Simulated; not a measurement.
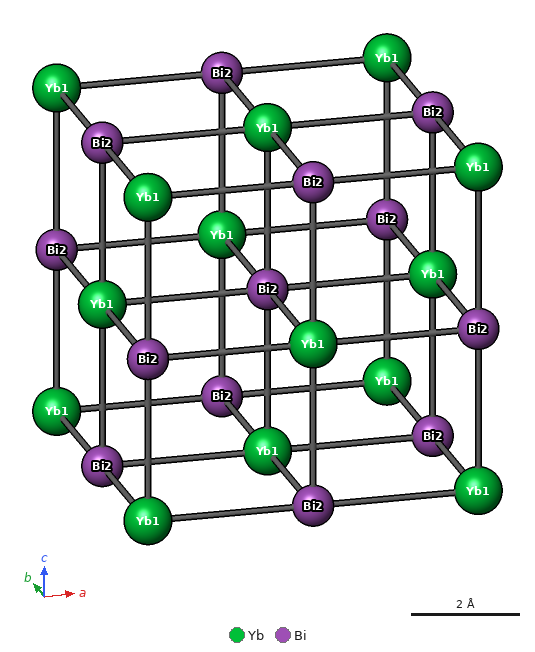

The starting point is a crystal of YbBi (a generated structure, set up in Fm-3m). The picture is a ball-and-stick view of the conventional cell (4 times the calculation's cell), seen slightly off an axis. Lengths and directions refer to the drawn axes.

Method: DFT, PBE, all-electron PAW with datasets made for the crystal, scalar-relativistic. Settings: plane-wave cutoff 280 eV; k-point mesh 10 × 10 × 10; occupations fermi dirac; smearing width 0.08 eV; no spin polarisation.

Change: All lengths are scaled by −1.7 % (volume −5.0 %), the atoms keeping their fractional coordinates. No relaxation follows.

Input
```yaml
crystal:
  lattice:
    - [0.0, 3.1451907398, 3.1451907398]
    - [3.1451907398, 0.0, 3.1451907398]
    - [3.1451907398, 3.1451907398, 0.0]
  atoms:
    - { symbol: Yb, position: [0.0, 0.0, 0.0] }
    - { symbol: Bi, position: [0.5, 0.5, 0.5] }
kpoints:
  mp_grid: { grid: [10, 10, 10] }
scf:
  occupations: { method: fermi_dirac, width: 0.08 }
hamiltonian:
  xc: pbe
  pseudopotentials: { kind: all_electron, datasets: crystal }
output:
  forces: true
  stress: true
  eigenvalues: true
  efg: { contact_densities: true }
```

Launched with:
```bash
dft run input.yaml --threads 1 --pin off --max-ram 2048MiB --backend cpu --events-out ev --progress --plain --runs-dir out
```

> What does the calculation give for the changed structure?

Some distances before and after: Bi–Yb 3.199 → 3.145 Å. The space group stays Fm-3m (No. 225). It costs 9.8 meV per atom. The pressure goes from 0.0 to 2.2 GPa. All forces vanish by symmetry.

The changed structure in the same view:

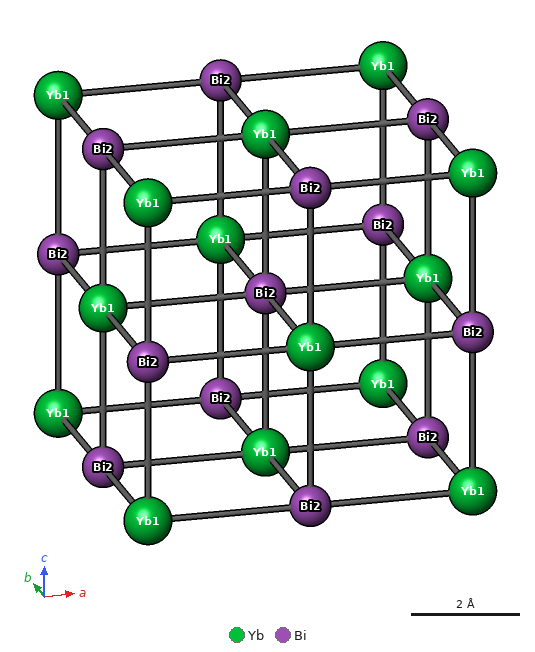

Limits of the set-up: 4f states are treated without a Hubbard U.

Cost: of two timed runs behind this (inputs of 2 atoms), the shorter took 14 s of wall time and the longer 23 s, on one thread (processor not recorded). The program was a development build.
